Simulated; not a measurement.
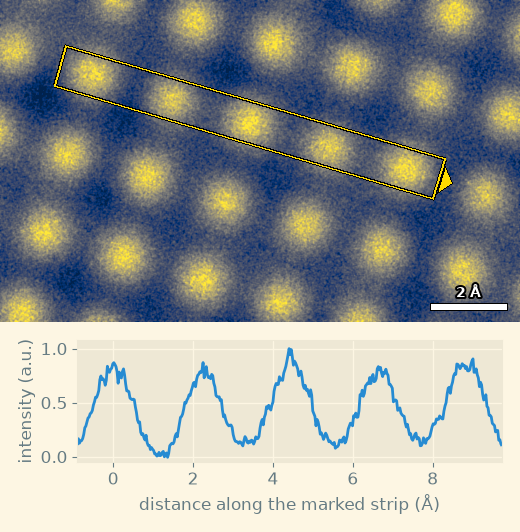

Dark-field STEM-like image of Mo (I4/mmm, No. 139) along [001]. Simulation: incoherent imaging, intensity Z^1.8 per atom, probe width 1.11 Å, thin sample. The probe carries 25 % of its weight in a tail 2.5 times as wide. The display is stretched by a gamma of 0.8; percentages refer to the linear signal. Shot noise and the speckle of an amorphous layer were added. Structure used: the geometry relaxed with the program, DFT r2SCAN, scalar-relativistic, plane waves, PAW; the starting structure was generated, so it need not be a known form of this composition.

Space group I4/mmm (No. 139). a = 3.131 Å, b = 3.131 Å, c = 7.473 Å, α = 90.00°, β = 90.00°, γ = 90.00°
| atom | site | symmetry | x | y | z |
| --- | --- | --- | --- | --- | --- |
| Mo | 4e | 4mm | 0.5000 | 0.5000 | 0.3388 |

The curve is the intensity along the marked strip, in the direction of its arrowhead, with zero distance at the first column. Brightness is counted from the darkest point of the image.

> List the columns that the line crosses, with their positions.

```csv
position (Å),atoms per repeat along the beam,height (% of the highest)
0.0,2 Mo,100
2.2,2 Mo,100
4.4,2 Mo,100
6.6,2 Mo,100
8.9,2 Mo,100
```

Time and hardware: the r2SCAN cell relaxation behind this (2 atoms in its input) took 6.1 min of wall time on one thread (processor not recorded). The program was a development build.
